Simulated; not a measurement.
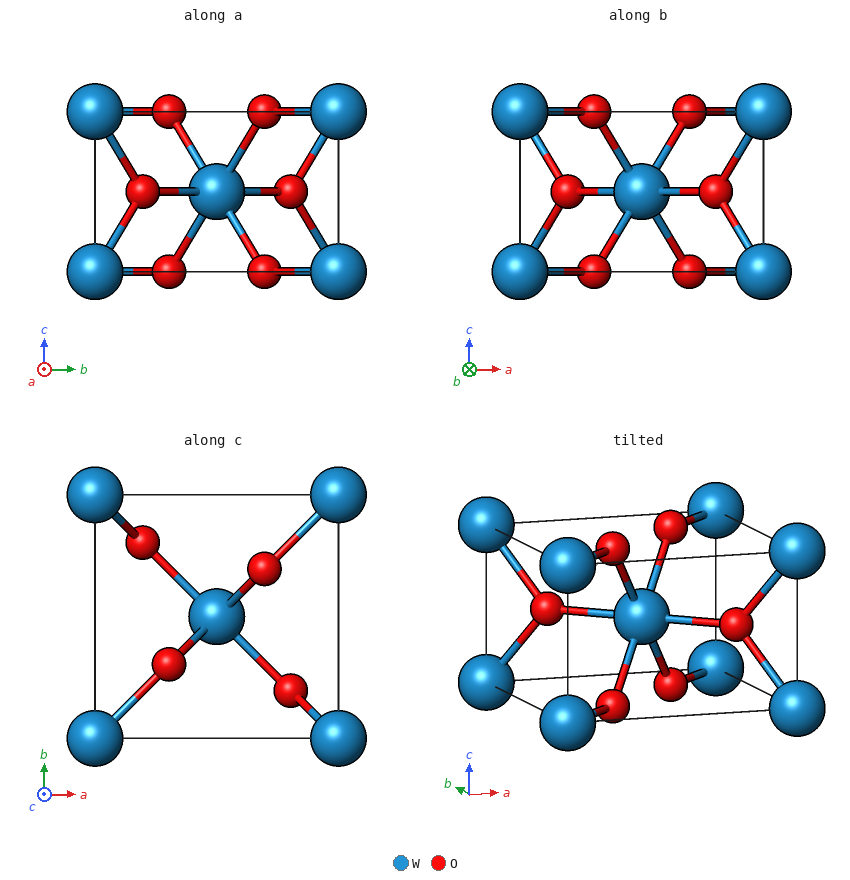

This ball-and-stick model is shown along the a axis, along the b axis, along the c axis and slightly off an axis. The outline marks the conventional unit cell.

Lattice parameters: a = 4.6560 Å, b = 4.6560 Å, c = 3.0606 Å, α = 90.000°, β = 90.000°, γ = 90.000°.

Question: Record the structure as a CIF with its space group and independent sites, with free fractional coordinates to two decimals.

Answer:
```cif
data_structure
_symmetry_space_group_name_H-M 'P 42/m n m'
_symmetry_Int_Tables_number 136
_cell_length_a 4.6560
_cell_length_b 4.6560
_cell_length_c 3.0606
_cell_angle_alpha 90.000
_cell_angle_beta 90.000
_cell_angle_gamma 90.000
_cell_volume 66.35
loop_
_atom_site_label
_atom_site_type_symbol
_atom_site_symmetry_multiplicity
_atom_site_Wyckoff_symbol
_atom_site_fract_x
_atom_site_fract_y
_atom_site_fract_z
_atom_site_occupancy
W1 W 2 a 0.00 0.00 0.00 1
O1 O 4 f 0.30 0.30 0.00 1
```

The model is a generated cell, made by putting these elements into a known structure type (the compound may or may not exist in this form); its atoms and cell weren't optimised. A calculation with the program used it as input.

At this level of theory the cell isn't at rest (compressed, at 15 GPa), so its distances can differ from those at equilibrium, the more so the softer the solid.

The run behind this (6 atoms in its input) took 2 min (wall time) on one thread (processor not recorded). The program was a development build.
